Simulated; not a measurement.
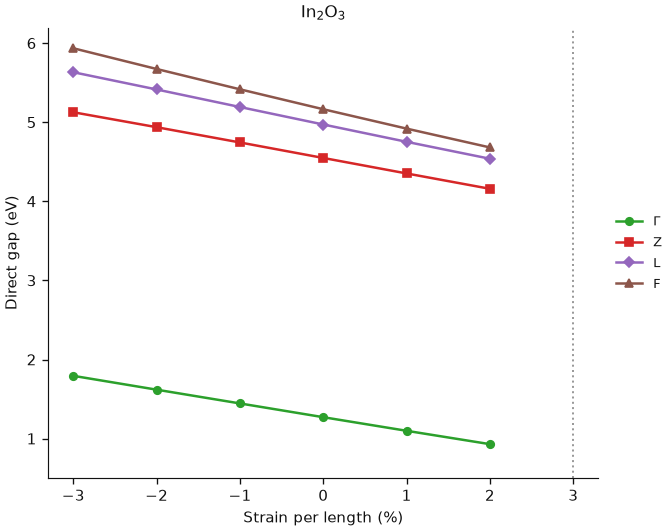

Direct gap at each named k point. The names follow the standardised cell of this lattice; in reduced coordinates of the cell that was run, Z is (0.5, 0.5, 0.5), L is (0.5, 0, 0) and F is (0.5, 0, 0.5). One run is left out (dotted line).

System: corundum-type In2O3, space group R-3c (No. 167), 10 atoms in the primitive cell, relaxed with r2SCAN; unstrained, a = 5.508 Å, c = 14.563 Å (hexagonal axes). All lengths are scaled by the strain listed, and the atoms are relaxed again with r2SCAN. Points keep the names and reduced coordinates of the unstrained primitive cell. Computed with an electronic-structure code: PBE, built-in PAW set, no spin polarisation, no spin-orbit coupling, 6×6×6 k mesh, 420 eV cutoff, Fermi-Dirac smearing of 0.02 eV.

| strain | Γ (eV) | Z (eV) | L (eV) | F (eV) |
| --- | --- | --- | --- | --- |
| −3 % | 1.79 | 5.13 | 5.63 | 5.94 |
| −2 % | 1.62 | 4.94 | 5.42 | 5.67 |
| −1 % | 1.45 | 4.74 | 5.19 | 5.42 |
| 0 % | 1.27 | 4.55 | 4.97 | 5.17 |
| +1 % | 1.10 | 4.35 | 4.75 | 4.92 |
| +2 % | 0.93 | 4.16 | 4.54 | 4.68 |

Q: Fill in the row for +3 %.

A: Fits through the other points give 0.75 eV at Γ, 3.97 eV at Z, 4.32 eV at L and 4.42 eV at F (straight lines). The run itself gives 0.76, 3.97, 4.33 and 4.45 eV, within 0.03 eV of the estimates.

Q: How fast do these gaps move with strain?

A: Straight lines through the points have slopes of −172 at Γ, −194 at Z, −218 at L and −248 at F (meV for each 1 % of strain).

The smallest gap over all k points computed is 1.79, 1.62, 1.42, 1.22, 1.02, 0.83 and 0.64 eV in turn; it lies up to 0.12 eV under the lowest value plotted. LDA, GGA and most meta-GGA functionals understate gaps. The cell was built by a generator and needn't be a form met in nature. The usual form of In2O3 is bixbyite.

Timing: 7 timed runs behind this (PBE single point; inputs of 10 atoms) needed 4.6 to 5.8 s of wall time each (median 5.3 s), on 2 threads of AMD EPYC 7R13 (Zen 3). Launch command: `dft run input.yaml --threads 2 --pin off --max-ram 29491MiB --backend cpu --events-out ev --progress --plain --runs-dir out`. The hosts were shared, and the program was a development build.
